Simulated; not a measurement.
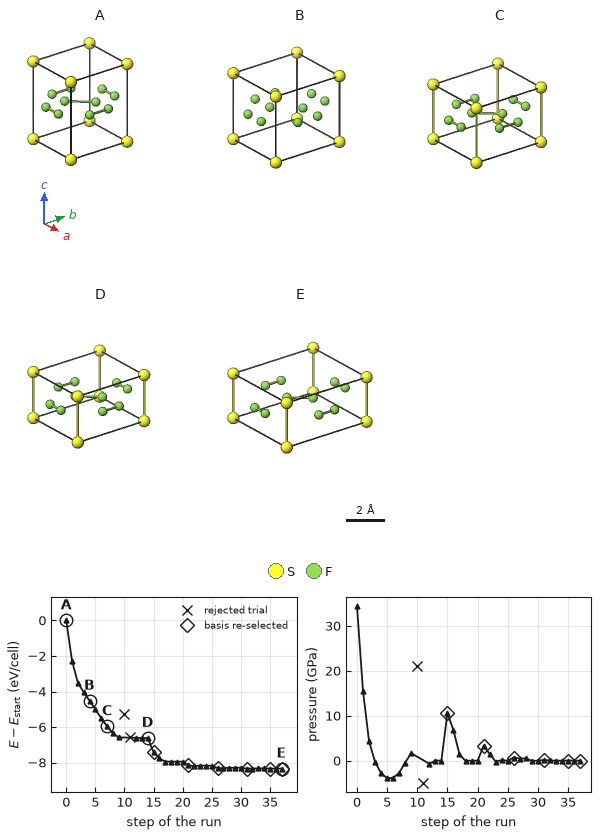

Frames of a relaxation of solid SF₆ (built on the LiC6-191 type type), marked on the history of the run. Style: ball-and-stick. Shown: the cell of the calculation, slightly off an axis.

Theory: DFT, PBEsol, plane waves, PAW. Settings: plane-wave cutoff 420 eV; k-point mesh 6 × 6 × 6; occupations fermi dirac; smearing width 0.03 eV; no spin polarisation; cell and atoms relaxed; force threshold 0.01 eV/Å; at most 120 steps.

Question: What happens along the run?

Answer: Over 29 accepted moves (37 points after the start) the energy falls by 8.340 eV per cell of the calculation. Largest force component: 1 eV/Å at the start, 0.0019 eV/Å at the end. The pressure goes from 34.52 to 0.02 GPa. The line search rejected the trial steps at points 10, 11 of the run, counted from 0. At 6 points the geometry stayed and the basis and grid were re-selected for the new cell (energy shift of 0.800 eV per cell of the calculation at most each time). The largest moves relative to the cell, 0.49 Å, are those of F atoms. S stays in place. The volume changes by +15.6 %, with a = b 5.057 → 7.183 Å (+42.0 %), c 4.285 → 2.455 Å (−42.7 %). Some distances before and after: S–S 4.285 → 2.455 Å, F–F 1.683 → 1.416 Å. The space group stays P6/mmm (No. 191). Energy changes below include the shifts from bases selected anew. From step 0 to 4: F atoms move most (0.06 Å), volume +8.6 %, energy −4.519 eV per cell of the calculation. From step 4 to 7: F atoms move most (0.08 Å), volume −14.7 %, energy −1.435 eV per cell of the calculation. From step 7 to 14: F atoms move most (0.12 Å), volume −10.5 %, energy −0.661 eV per cell of the calculation. From step 14 to 37: F atoms move most (0.18 Å), volume +39.6 %, energy −1.724 eV per cell of the calculation.

```tsv
step	E − E(0), meV/atom	largest force component, eV/Å	pressure, GPa	volume, Å³/atom	note
0	0.00	1.0025	34.52	13.558	
1	-326.82	0.5090	15.57	14.843	
2	-500.90	0.4314	4.34	15.363	
3	-576.87	0.7029	-0.26	15.194	
4	-645.64	0.8162	-2.78	14.723	
5	-714.49	0.7903	-3.89	14.088	
6	-784.99	0.6527	-3.82	13.339	
7	-850.69	0.4476	-2.71	12.553	
8	-906.05	0.2636	-0.40	11.786	
9	-939.96	0.2253	1.67	11.179	
10	-751.93	6.0002	21.19	10.603	rejected
11	-937.44	0.5077	-5.06	11.422	rejected
13	-945.12	0.0024	0.04	11.223	
14	-945.08	0.0004	0.01	11.229	
16	-1108.53	0.1800	6.81	11.722	
17	-1134.97	0.1131	1.41	12.552	
19	-1135.26	0.0150	0.02	12.746	
20	-1135.29	0.0003	0.00	12.741	
21	-1163.44	0.0100	3.28	12.741	same geometry, new basis
23	-1166.50	0.0253	-0.21	14.414	
24	-1168.51	0.0120	0.15	14.278	
26	-1187.31	0.0076	0.71	14.328	same geometry, new basis
27	-1187.59	0.0389	0.47	14.557	
28	-1184.91	0.1466	0.53	15.122	
30	-1184.33	0.0038	0.02	15.206	
31	-1190.94	0.0064	0.17	15.206	same geometry, new basis
33	-1189.60	0.0010	0.02	15.525	
34	-1189.33	0.0007	0.00	15.571	
36	-1190.90	0.0017	0.01	15.672	
37	-1191.37	0.0019	0.02	15.672	same geometry, new basis
```

Limits of the set-up: without a dispersion correction the spacing of layers or molecules that only dispersion holds together is unreliable.

Run time: the PBEsol relaxation behind this (7 atoms in its input) took 2.4 min on 4 threads of Intel Xeon at 2.5 GHz (Skylake/Cascade Lake), with a peak memory of 0.48 GiB. Command: `dft run input.yaml --threads 4 --pin off --max-ram 4608MiB --backend cpu --events-out ev --progress --plain --runs-dir out`. The host was shared, and the program was a development build.
